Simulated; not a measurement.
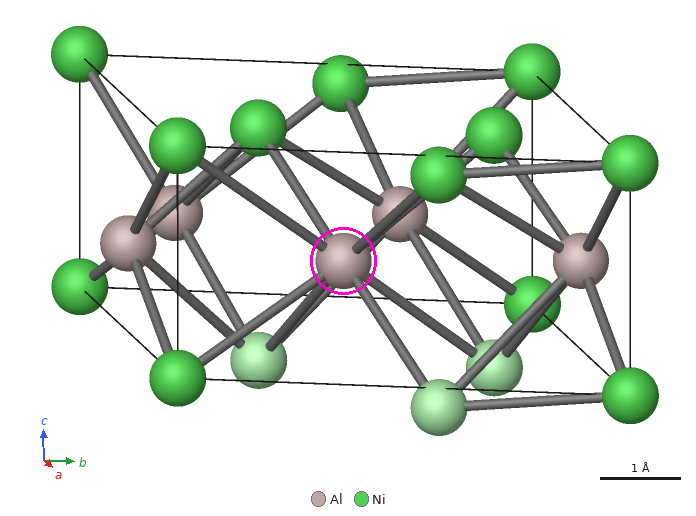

This ball-and-stick model is shown slightly off an axis. The edges of the unit cell are marked. The neighbours of the ringed atom that lie outside the box are added in fainter colours.

**Find the formula by counting the atoms in the cell.**

AlNi. The cell holds 4 Al, 4 Ni, counting shared atoms by their share.

**Which ideal structure underlies this cell?**

It is a distorted form of a primitive cubic structure, space group Pm-3m (No. 221) within 0.60 Å: caesium chloride (CsCl, B2) type.

Where the cell comes from: a known structure type with the cell strained and the atoms shaken on purpose. No relaxation was applied. The program was used for an electronic-structure calculation on it.

At this level of theory the cell isn't at rest (stretched, at -11 GPa and force components up to 1.2 eV/Å), so its distances can differ from those at equilibrium, the more so the softer the solid.

Run time: the run behind this (8 atoms in its input) took 8.9 min on one thread (processor not recorded). The program was a development build.
